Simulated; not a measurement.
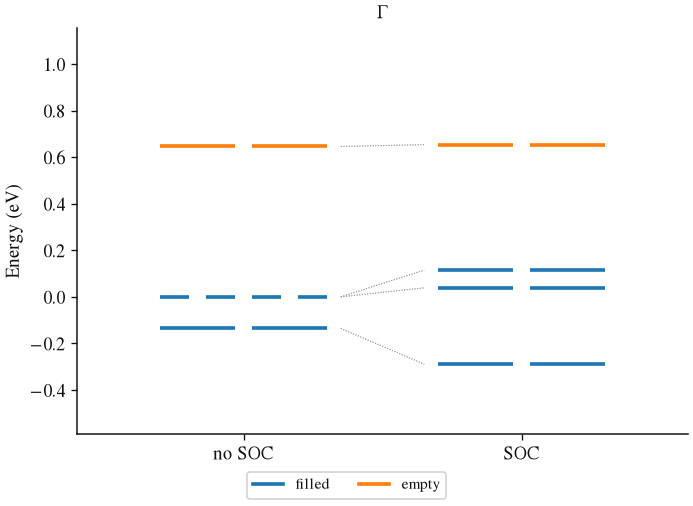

Levels at Γ, each bar one state with spin counted. Zero is the valence top without spin-orbit coupling, and the two sets are aligned on the mean of the six top valence states at Γ.

System: wurtzite InAs, space group P6_3mc, 4 atoms in the cell, relaxed with r2SCAN, then under −3 % hydrostatic strain; a = 4.183 Å, c = 6.867 Å (hexagonal axes). Run without spin-orbit coupling: r2SCAN, built-in PAW set, 12×12×4 k mesh, 500 eV cutoff, fixed occupations. Run with it: r2SCAN, built-in PAW set, 12×12×4 k mesh, 500 eV cutoff, Fermi-Dirac smearing of 0.02 eV. Neither carries moments.

> How does spin-orbit coupling change the valence top at Γ?

Without it a twofold level lies 0.136 eV above a single one. The coupling mixes them into three pairs, the lower two 0.076 and 0.404 eV under the top one.

> What happens to the direct gaps?

The vertical gap goes from 0.65 to 0.54 eV at Γ.

> And the smallest gap over all k points computed?

It narrows from 0.65 eV (valence top at Γ, conduction bottom at Γ) to 0.54 eV.

The PAW data sets were made with another functional. LDA, GGA and most meta-GGA functionals understate gaps. The usual form of InAs is zincblende.

Of two timed runs behind this (inputs of 4 atoms), the shorter took 15 s of wall time and the longer 39 s, on 2 threads of AMD EPYC 7R13 (Zen 3), plus one NVIDIA H100 GPU for one of the runs. Among them: r2SCAN single point, 15 s on 2 threads. The hosts were shared, and the program was a development build.
